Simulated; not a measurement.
**Energy of Al along an even scaling of the cell**

System: Al (Pm-3m, 1 atom in the cell).
Method: DFT, RPBE, plane waves (420 eV) with PAW, scalar-relativistic, no spin polarisation.

The 6 runs differ only in the geometry, by an even scaling of the cell at fixed fractional positions.

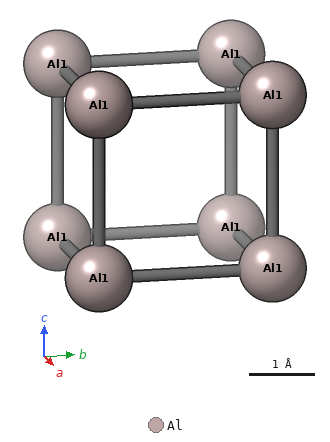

Figure 1. The structure of run 4 (ball-and-stick view of the cell of the calculation, seen slightly off an axis; atoms are numbered from 1 in the order of the input).

### Input of run 4
```yaml
crystal:
  lattice:
    - [2.7753714592, 0.0, 0.0]
    - [0.0, 2.7753714592, 0.0]
    - [0.0, 0.0, 2.7753714592]
  atoms:
    - { symbol: Al, position: [0.0, 0.0, 0.0] }
hamiltonian:
  xc: rpbe
  pseudopotentials:
    kind: paw
    paw:
      Al: "pseudopotentials/Al.paw"
basis:
  ecutwfc: 420
  fft_grid_basis: typed
kpoints:
  mp_grid: { grid: [13, 13, 13], shift: [0, 0, 0] }
magnetization:
  spin_polarized: false
scf:
  occupations: { method: fermi_dirac, width: 0.1 }
  lower_state_search: "off"
output:
  stress: true
```

Run 3 differs from it as follows:
```diff
-    - [2.7753714592, 0.0, 0.0]
-    - [0.0, 2.7753714592, 0.0]
-    - [0.0, 0.0, 2.7753714592]
+    - [2.702301169, 0.0, 0.0]
+    - [0.0, 2.702301169, 0.0]
+    - [0.0, 0.0, 2.702301169]
```

### Results, with one run withheld

| run | volume per atom (Å³) | free energy per atom, from the lowest run given (meV) | pressure (GPa) |
| --- | --- | --- | --- |
| 1 | 18.089 | 57.99 | 9.27 |
| 2 | 18.911 | 20.47 | 5.49 |
| 3 | 19.733 | ? | ? |
| 4 | 21.378 | 0.00 | −2.00 |
| 5 | 22.200 | 14.43 | −3.57 |
| 6 | 23.022 | 36.04 | −4.81 |

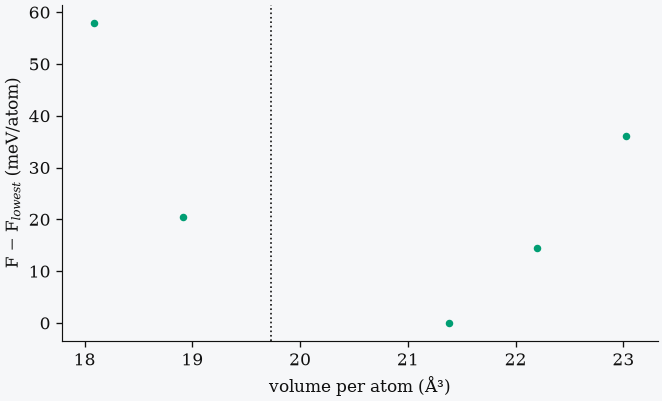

Figure 2. Free energy per atom of the runs given; the dotted line marks run 3.

What should run 3 give?

A cubic polynomial in V^(−2/3) (the Birch–Murnaghan form), fitted to the 5 runs given, misses them by at most 0.02 meV per atom. With x = V^(−2/3) − 0.13320 Å⁻², it reads F = −5.3575 − 101.83 x + 4.4408e+05 x² + 8.7277e+05 x³ (meV per atom). At run 3 it gives 0.53 meV per atom, and the run itself gives 0.55. The slope of the fit gives a pressure −dF/dV of 2.42 GPa there, and the run prints 2.42 GPa. The fit has its minimum at 20.544 Å³ per atom, where V d²F/dV² gives 54.8 GPa: the bulk modulus at this level, since symmetry fixes the shape and the positions.

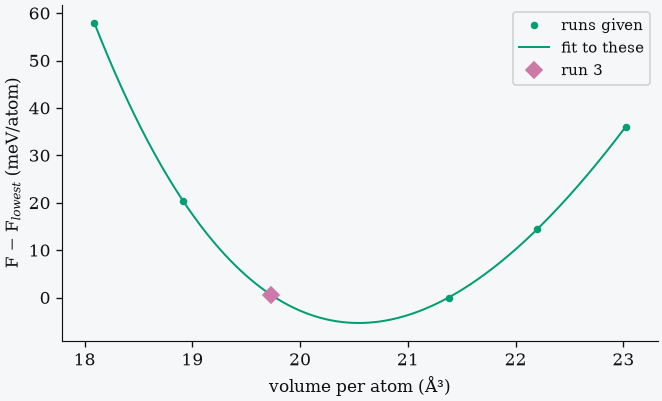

Figure 3. The fit and the withheld run.

### Output, shortened to warnings, some set-up lines, iterations and results (run 3)
```
Basis set: ecut = 420 eV, 389 PW (Γ)
Symmetry: 48 space group operations
k-points: 84 of 2197
Initial density: superposition of atomic densities (neutral atoms: chi_scale 0, normalization atom), corrected by the library's trained network
[...]
SCF iter   1: F=—  HF=-540.071627 eV  |F-HF|=—  |Δ(HF+E_count)|=         —  Δρ=3.38e-3  dr2=3.27e-3  ethr=1.77e-3  ⟨swp⟩=4.6  Hψ=4442  notcnv=0
SCF iter   2: F=—  HF=-540.070831 eV  |F-HF|=—  |Δ(HF+E_count)|=   7.95e-4  Δρ=1.53e-3  dr2=6.61e-4  ethr=1.09e-4  ⟨swp⟩=1.0  Hψ=1176  notcnv=0
SCF iter   3: F=—  HF=-540.070658 eV  |F-HF|=—  |Δ(HF+E_count)|=   1.73e-4  Δρ=4.52e-5  dr2=3.10e-7  ethr=2.20e-5  ⟨swp⟩=1.9  Hψ=641  notcnv=0
SCF iter   4: F=—  HF=-540.070659 eV  |F-HF|=—  |Δ(HF+E_count)|=   1.85e-7  Δρ=9.55e-6  dr2=1.13e-8  ethr=1.03e-8  ⟨swp⟩=2.3  Hψ=662  notcnv=0
SCF iter   5: F=-540.070659 eV  HF=-540.070659 eV  |F-HF|=1.20e-10  |Δ(HF+E_count)|=   2.00e-8  Δρ=7.06e-7  dr2=5.85e-11  ethr=3.75e-10  ⟨swp⟩=2.2  Hψ=646  notcnv=0
SCF iter   6: F=-540.070659 eV  HF=-540.070659 eV  |F-HF|=4.55e-13  |Δ(HF+E_count)|=  1.33e-10  Δρ=3.15e-8  dr2=1.43e-13  ethr=1.95e-12  ⟨swp⟩=1.0  Hψ=1393  notcnv=0
SCF 1 converged in 6 iterations: F = -540.070659 eV  dr2 = 1.43e-13
SCF converged after 6 iterations
Free energy (F): -540.070659 eV
Harris-Foulkes:  -540.070659 eV  (|F-HF|=4.55e-13)
Internal energy: -540.052454 eV  (E = F + TS)
E sigma→0 (E₀):  -540.061556 eV
Entropy (-TS):   -0.018205 eV (-18.205 meV/atom)
Fermi energy:    5.874536 eV
--- Per-component energies (eV) ---
  E_band       = 6.369756
  E_kinetic    = 21.133972
  E_local      = 5.023780  (includes V_loc(G=0)·N_el)
  E_nonlocal   = 10.558934
  E_hartree    = 0.396566
  E_xc         = -38.959895
  E_vxc        = -27.648805  (∫ρ·V_xc dr)
  E_paw        = -470.153071  (= ΣΔE_a)
  E_vpaw       = -3.491256  (= ΣTr[D̂ρ^β])
  E_aug_tail   = -0.000001  (compensation charges beyond the density's cutoff)
  E_ewald      = -68.035477
  E_core_change = -0.017261  (= ΣΔE_core)
  E_smearing   = -0.018205  (= −TS)
  E_closure    = 0.000000  (closes the sum)
  Σ components = -540.070659   (vs F -540.070659, Δ=0.00e0)
--- Stress (GPa, compression-positive) ---
        2.424915      -0.000000       0.000000
       -0.000000       2.424915       0.000000
        0.000000      -0.000000       2.424915
  P = ⅓ Tr σ = 2.4249 GPa (24.249 kbar)
```

Time and hardware: 6 timed runs behind this (RPBE equation of state) took 0.32 to 0.36 s of wall time each (median 0.34 s), on 2 threads of AMD EPYC 9R45 (Zen 5). The hosts were shared with other jobs. The program was a development build.
